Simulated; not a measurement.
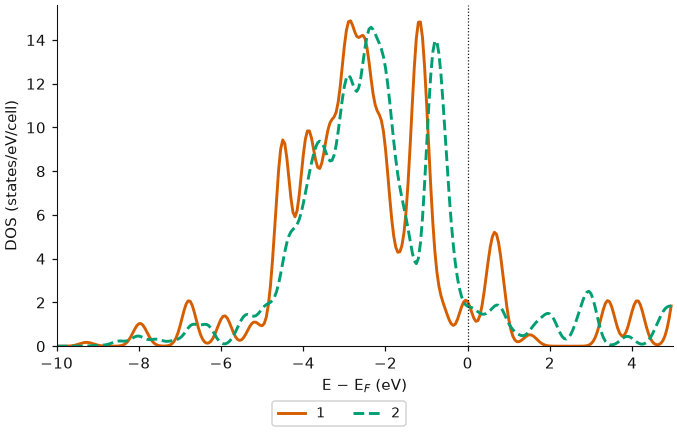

Densities of states of two runs on Cu$_{3}$Ni, space group Pm-3m, 4 atoms in the cell, each from its own Fermi level, built from the levels of each run's k mesh with Gaussians 0.4 eV wide, which blur the band edges.

Base run: DFT with PBE, PAW plane waves, no spin polarisation, 5×5×5 k mesh, 420 eV cutoff, Fermi-Dirac smearing of 0.1 eV.

The second run changes kpoints.mp_grid.grid from [5, 5, 5] to [3, 3, 3].

Which curve is the changed run?

Curve 1. Both runs have no gap on their mesh. The coarser mesh has fewer levels, so its curve breaks up into taller, sparser peaks. The free energy rises by 18.8 meV an atom. The changed setting is too loose to trust, so the base run is the one to use.

On the base run: The run has no spin polarisation, so a magnetic state may lie lower. The structure was built from a prototype or by substitution, so it need not be a known phase.

Run times: of two timed runs behind this (inputs of 4 atoms), the shorter needed 1.2 s of wall time and the longer 1.9 s, on one thread of Intel Xeon Platinum 8259CL (Skylake/Cascade Lake). The hosts were shared with other jobs. The program was a development build.
